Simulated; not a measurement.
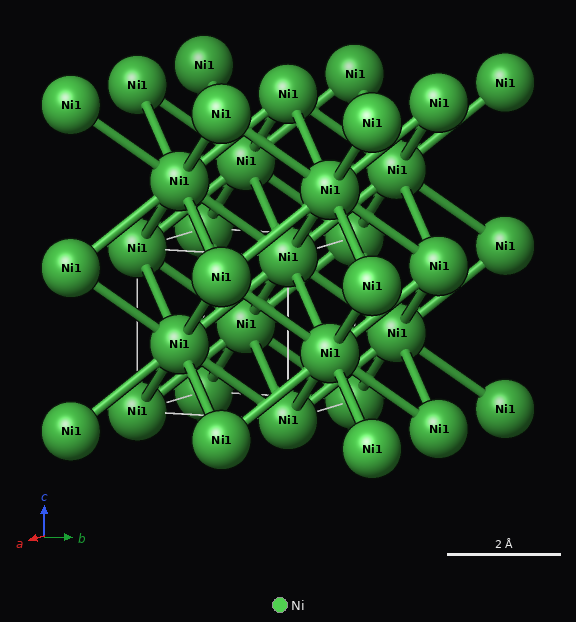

Fig. 1: The input geometry (ball-and-stick view of the cell 2 times as large as that of the calculation, set on its symmetry axes, repeated 2 × 2 × 2, seen slightly off an axis; atoms are numbered from 1 in the order of the input).

Single-point calculation of Ni

The run: single-point calculation of Ni (Im-3m, 1 atom in the cell). Method and program: DFT, revPBE, plane waves (420 eV) with PAW, scalar-relativistic, spin-polarised.

It belongs to a series of runs on one base structure; here: volume × 1.12. Figures and captions count atoms from 1; the log counts them from 0 in places.

## Output
```
Engine: dft, aarch64-unknown-linux-gnu
Pseudopotentials: kind: paw
Pseudopotential: Ni, paw, valence charge 18, recommended cutoff 420 eV (normal), [file]
Functional definition: revPBE
  parameter kappa = 1.245
  parameter beta = 0.06672455060314922
  exchange = pbe_x(kappa = kappa, mu = beta*pi^2/3)
  correlation = pbe_c(beta = beta)
Crystal: 1 atoms, lattice volume = 12.564 Å³
Basis set: ecut = 420 eV, 225 PW (Γ)
Bands: 14, of which v1, the nominal top of the filled ones, is band 9 counted from 1 (8 counted from 0)
Symmetry: 48 space group operations
Space group: Im-3m (ITA 229), of the structure as read, at distance tolerance 2.3e-5 Å
Magnetic group: BNS 229.140 (UNI 1642), of the structure as read, at distance tolerance 2.3e-5 Å
k-points: 195 of 5832
Non-local potential: Ni, projectors of the file, l = 0: 3, l = 1: 2, l = 2: 3, l = 3: 1
PAW form: soft (Blöchl's): semilocal exchange-correlation on the pseudo side does not see the compensation charge
PAW frozen core: Ni, regenerated for the run's functional, and the local potential with it (the file was generated under x = pbe(κ = 0.804, μ = 0.2195149727645171), c = pbe(β = 0.06672455060314922))
PAW one-centre angular grid: Ni, 590 points (default); XC on 64 Gauss nodes
Initial density: superposition of atomic densities (chi_scale 0.1, normalization cell)
Starting moments: Σ|m| = 0.607 μB on 1 of 1 site
Initial wavefunctions: pseudopotential atomic-orbital guess
Functional: x = revpbe(κ = 1.245, μ = 0.2195149727645171), c = pbe(β = 0.06672455060314922)
iter 1 solved again at ethr=2.67e-3 eV; its pass at ethr=3.10e-3 eV (dr2=4.81e-1 eV) is discarded
SCF iter   1: F=—  HF=-5843.170674 eV  |F-HF|=—  |Δ(HF+E_count)|=         —  Δρ=5.00e-2 (↑5.00e-2 ↓3.48e-2)  dr2=4.73e-1  dr2_m=1.31e-2  M=0.563 μB ∫|m|=0.584 μB  β_m=1.00  ethr=2.67e-3  ⟨swp⟩=1.0  Hψ=36824  notcnv=0
preconditioner: auto → none  [metal: Δε(μ)=0.001 eV  Ē_g=15.480 eV  σ=0.050 eV  W_gap=0.00  n_scr=0 (ndim 8)  ℏωp=33.1 eV  f_vac=0.000  D(μ)=2.16/eV (n_scr^D=42)]
SCF iter   2: F=—  HF=-5843.137635 eV  |F-HF|=—  |Δ(HF+E_count)|=   3.30e-2  Δρ=2.46e-2 (↑8.89e-3 ↓2.46e-2)  dr2=6.67e-2  dr2_m=8.98e-3  M=0.594 μB ∫|m|=0.648 μB  β_m=1.00  ethr=2.63e-3  ⟨swp⟩=2.3  Hψ=9074  notcnv=0
SCF iter   3: F=—  HF=-5843.118123 eV  |F-HF|=—  |Δ(HF+E_count)|=   1.95e-2  Δρ=9.27e-3 (↑9.27e-3 ↓7.92e-3)  dr2=1.41e-2  dr2_m=2.75e-4  M=0.590 μB ∫|m|=0.657 μB  β_m=1.00  ethr=3.71e-4  ⟨swp⟩=2.7  Hψ=11818  notcnv=0  defer=160
SCF iter   4: F=—  HF=-5843.124363 eV  |F-HF|=—  |Δ(HF+E_count)|=   6.24e-3  Δρ=2.50e-3 (↑1.51e-3 ↓2.50e-3)  dr2=2.03e-4  dr2_m=3.42e-4  M=0.596 μB ∫|m|=0.670 μB  β_m=1.00  ethr=7.81e-5  ⟨swp⟩=2.3  Hψ=8371  notcnv=0  defer=183
SCF iter   5: F=—  HF=-5843.127227 eV  |F-HF|=—  |Δ(HF+E_count)|=   2.86e-3  Δρ=1.22e-3 (↑1.22e-3 ↓9.93e-4)  dr2=7.70e-6  dr2_m=1.37e-4  M=0.600 μB ∫|m|=0.678 μB  β_m=1.00  ethr=1.13e-6  ⟨swp⟩=2.3  Hψ=8216  notcnv=0  defer=183
SCF iter   6: F=—  HF=-5843.129228 eV  |F-HF|=—  |Δ(HF+E_count)|=   2.00e-3  Δρ=1.20e-3 (↑5.84e-4 ↓1.20e-3)  dr2=4.34e-5  dr2_m=8.44e-5  M=0.603 μB ∫|m|=0.684 μB  β_m=1.00  ethr=4.28e-8  ⟨swp⟩=2.0  Hψ=8899  notcnv=0  defer=183
SCF iter   7: F=—  HF=-5843.130503 eV  |F-HF|=—  |Δ(HF+E_count)|=   1.28e-3  Δρ=8.63e-4 (↑4.59e-4 ↓8.63e-4)  dr2=1.18e-5  dr2_m=4.99e-5  M=0.606 μB ∫|m|=0.689 μB  β_m=0.30  ethr=4.28e-8  ⟨swp⟩=2.0  Hψ=8765  notcnv=0  defer=183
Mixer restart at iter 7: flushing history
spin-set hold released at iteration 7 (site moments contracting): the magnetisation degrees of freedom join the quasi-Newton model from the next iteration; the mixer history was flushed
SCF iter   8: F=—  HF=-5843.131494 eV  |F-HF|=—  |Δ(HF+E_count)|=   9.91e-4  Δρ=1.00e-3 (↑8.61e-4 ↓1.00e-3)  dr2=1.94e-6  dr2_m=9.79e-5  M=0.607 μB ∫|m|=0.692 μB  β_m=0.58  ethr=4.28e-8  ⟨swp⟩=2.0  Hψ=8706  notcnv=0  defer=183
SCF iter   9: F=—  HF=-5843.132719 eV  |F-HF|=—  |Δ(HF+E_count)|=   1.23e-3  Δρ=1.98e-3 (↑1.73e-4 ↓1.98e-3)  dr2=2.84e-4  dr2_m=1.11e-4  M=0.614 μB ∫|m|=0.704 μB  β_m=0.67  ethr=1.08e-8  ⟨swp⟩=3.0  Hψ=11255  notcnv=0  defer=183
SCF iter  10: F=—  HF=-5843.132779 eV  |F-HF|=—  |Δ(HF+E_count)|=   6.02e-5  Δρ=1.74e-3 (↑1.74e-3 ↓1.06e-3)  dr2=5.45e-4  dr2_m=1.62e-5  M=0.614 μB ∫|m|=0.705 μB  β_m=0.55  ethr=1.08e-8  ⟨swp⟩=3.1  Hψ=12053  notcnv=0  defer=183
SCF iter  11: F=—  HF=-5843.132694 eV  |F-HF|=—  |Δ(HF+E_count)|=   8.49e-5  Δρ=3.51e-4 (↑3.51e-4 ↓1.59e-4)  dr2=1.80e-5  dr2_m=1.20e-6  M=0.615 μB ∫|m|=0.707 μB  β_m=0.78  ethr=1.08e-8  ⟨swp⟩=3.2  Hψ=10919  notcnv=0  defer=183
SCF iter  12: F=—  HF=-5843.132692 eV  |F-HF|=—  |Δ(HF+E_count)|=   2.34e-6  Δρ=4.33e-5 (↑4.33e-5 ↓1.06e-5)  dr2=1.89e-7  dr2_m=3.59e-8  M=0.615 μB ∫|m|=0.708 μB  β_m=0.89  ethr=1.08e-8  ⟨swp⟩=2.0  Hψ=8588  notcnv=0  defer=183
SCF iter  13: F=-5843.132692 eV  HF=-5843.132692 eV  |F-HF|=5.48e-10  |Δ(HF+E_count)|=   2.35e-9  Δρ=5.12e-6 (↑2.05e-6 ↓5.12e-6)  dr2=3.97e-10  dr2_m=1.46e-9  M=0.615 μB ∫|m|=0.708 μB  ethr=5.56e-10  ⟨swp⟩=3.8  Hψ=16337  notcnv=0
SCF 1 converged in 13 iterations: F = -5843.132692 eV  dr2 = 3.97e-10
  greatest PAW one-centre occupation: 1.001 electrons in one spin orbital (limit 2), on the Ni atom at site 0 (counted from 0), in its partial waves of l = 1
```

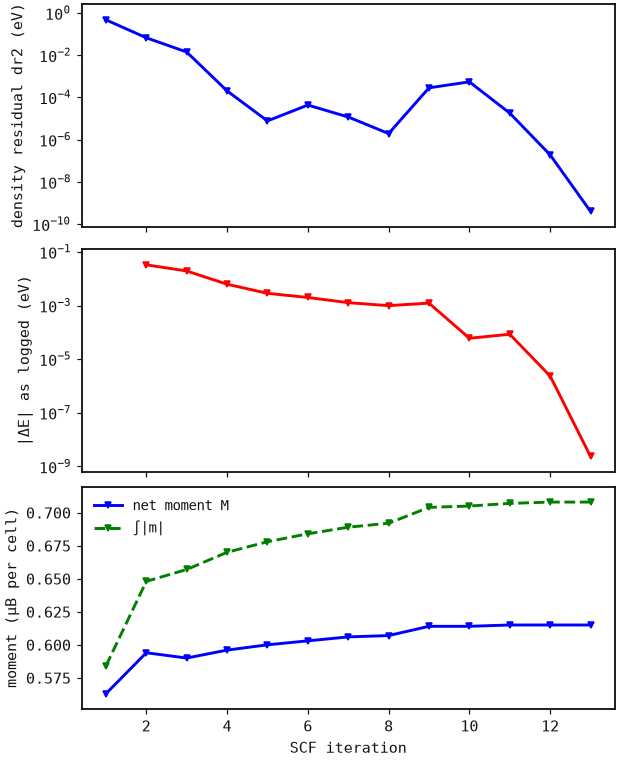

Fig. 2: Convergence of the self-consistent field: density residual dr2, size of the energy change and magnetic moment against the SCF iteration. The residual falls unevenly and jumps up by a factor of two or more 2 times on the way down. The net moment stays at 0.6 μB per cell.

```
SCF converged after 13 iterations
Magnetization: 0.6149 μB (9.3075 up, 8.6925 down)
Absolute magnetization: 0.7085 μB (∫|ρ↑−ρ↓|, with the PAW one-centre terms)
Spin contamination: 0.0087 ħ² per cell (⟨S²⟩ above its minimum at these occupations)
Per-site moments (μB) at R_I (Å): [(0.656720653702892, 1.0463466192527846)]
Free energy (F): -5843.132692 eV
Harris-Foulkes:  -5843.132692 eV  (|F-HF|=5.48e-10)
Internal energy: -5843.116992 eV  (E = F + TS)
E sigma→0 (E₀):  -5843.124842 eV
Entropy (-TS):   -0.015700 eV (-15.700 meV/atom)
Fermi energy:    15.139406 eV
--- Per-component energies (eV) ---
  E_band       = -331.557016
  E_kinetic    = 279.805635
  E_local      = -3674.146489  (includes V_loc(G=0)·N_el)
  E_nonlocal   = 638.238026
  E_hartree    = 1530.530942
  E_xc         = -83.354906
  E_vxc        = -107.269898  (∫ρ·V_xc dr)
  E_paw        = -1635.776486  (= ΣΔE_a)
  E_vpaw       = -529.248108  (= ΣTr[D̂ρ^β])
  E_aug_tail   = 0.000537  (compensation charges beyond the density's cutoff)
  E_ewald      = -2898.382769
  E_core_change = -0.031482  (= ΣΔE_core)
  E_smearing   = -0.015700  (= −TS)
  E_closure    = 0.000000  (closes the sum)
  Σ components = -5843.132692   (vs F -5843.132692, Δ=0.00e0)
--- Stress (GPa, compression-positive) ---
      -15.264560       0.000000       0.000000
       -0.000000     -15.264560      -0.000000
        0.000000       0.000000     -15.264560
  P = ⅓ Tr σ = -15.2646 GPa (-152.646 kbar)
```

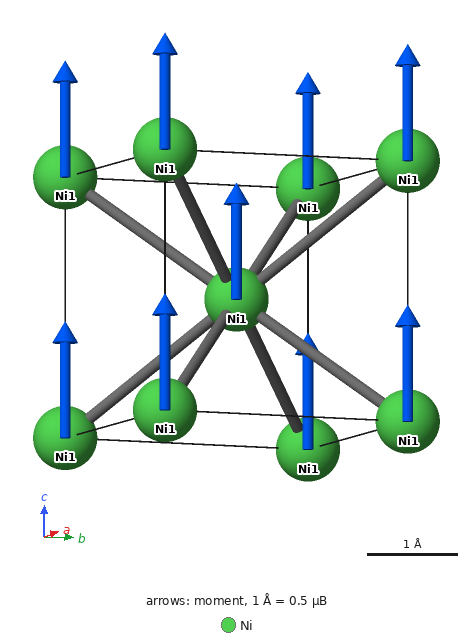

Fig. 3: Magnetic moments of the sites as blue arrows (ball-and-stick view of the cell 2 times as large as that of the calculation, set on its symmetry axes, seen at an oblique angle; atoms are numbered from 1 in the order of the input); small moments hardly show. The run is collinear, so the axis drawn is arbitrary. Site moments: Ni1 (0.66 μB). They are counted near the atoms and needn't add up to the moment of the cell.

This output came from the following input.

## Input file
```yaml
crystal:
  lattice:
    - [-1.4645054601, 1.4645054601, 1.4645054601]
    - [1.4645054601, -1.4645054601, 1.4645054601]
    - [1.4645054601, 1.4645054601, -1.4645054601]
  atoms:
    - { symbol: Ni, position: [0.0, 0.0, 0.0], spin: 0.607 }
hamiltonian:
  xc: revpbe
  pseudopotentials:
    kind: paw
    paw:
      Ni: "pseudopotentials/Ni.paw"
basis:
  ecutwfc: 420
  fft_grid_basis: typed
kpoints:
  mp_grid: { grid: [18, 18, 18], shift: [0, 0, 0] }
magnetization:
  spin_polarized: true
scf:
  occupations: { method: fermi_dirac, width: 0.05 }
  lower_state_search: "off"
output:
  stress: true
```

## Key numbers

- outcome: converged
- space group (tolerance 0.01 Å): Im-3m (229)
- electrons treated: 18
- free energy: −5843.1327 eV
- Fermi energy: 15.139 eV
- net moment of the cell: 0.61 μB
- integrated absolute moment: 0.71 μB
- pressure: −15.26 GPa
- hardware: 2 threads of an Arm (aarch64) CPU, shared host
- wall time: 3.5 s (CPU time 6.6 s)
- peak memory: 0.29 GiB

The cell is under a tension of 15.3 GPa at this level, so it is not at its equilibrium volume.
